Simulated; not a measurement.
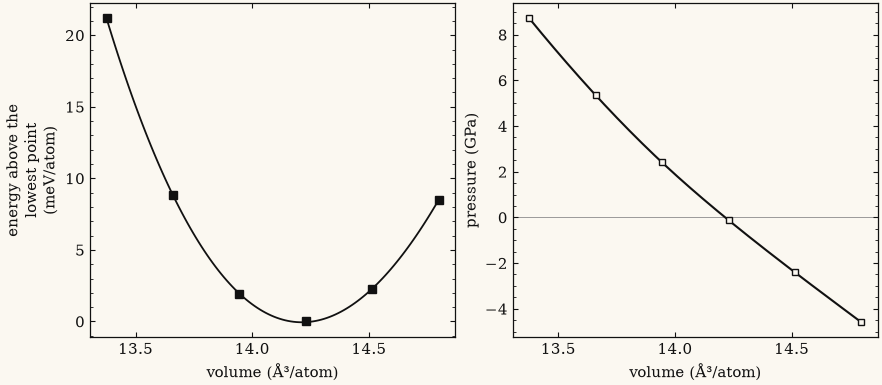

The picture above shows the energy above the lowest point and pressure against volume for TeO₃, space group Pm-3m (No. 221) (one of a set of cubic test structures, which need not be the stable phase).

Computed with a development build: equation of state of a cubic crystal from periodic Kohn-Sham density functional theory without spin, third-order Birch-Murnaghan fit to the free energies; pressure corrected for the finite basis. Level: PBE.

structure type ReO3; atoms in cell 4; space group number 221; lattice centring simple cubic; k mesh 14×14×14; occupation method Fermi–Dirac; occupation width 0.06123 eV; wave cutoff 420 eV; datasets soft-1 PAW; density tolerance 1e−07 eV; bands 21; density cutoff ratio 4; search for lower states default.

Question: What equilibrium volume and bulk modulus follow from the curve?

Answer: A third-order Birch–Murnaghan fit gives V0 = 14.21 Å³/atom, B0 = 123 GPa and B′ = 4.8.

Question: What does the pressure do across the range?

Answer: It falls from 8.7 GPa at volume 13.38 Å³/atom to −4.6 GPa at 14.80 Å³/atom, and changes sign near 14.22 Å³/atom.

Note: cubic model structure, not the ambient form; modest k-mesh, values are not fully converged in k.

The computed values:

```json
{"volume (Å³/atom)": "13.38", "energy above the lowest point (meV/atom)": "21.2", "pressure (GPa)": "8.7"}
{"volume (Å³/atom)": "13.66", "energy above the lowest point (meV/atom)": "8.8", "pressure (GPa)": "5.3"}
{"volume (Å³/atom)": "13.94", "energy above the lowest point (meV/atom)": "1.9", "pressure (GPa)": "2.4"}
{"volume (Å³/atom)": "14.23", "energy above the lowest point (meV/atom)": "0.0", "pressure (GPa)": "-0.1"}
{"volume (Å³/atom)": "14.51", "energy above the lowest point (meV/atom)": "2.2", "pressure (GPa)": "-2.4"}
{"volume (Å³/atom)": "14.80", "energy above the lowest point (meV/atom)": "8.5", "pressure (GPa)": "-4.6"}
```
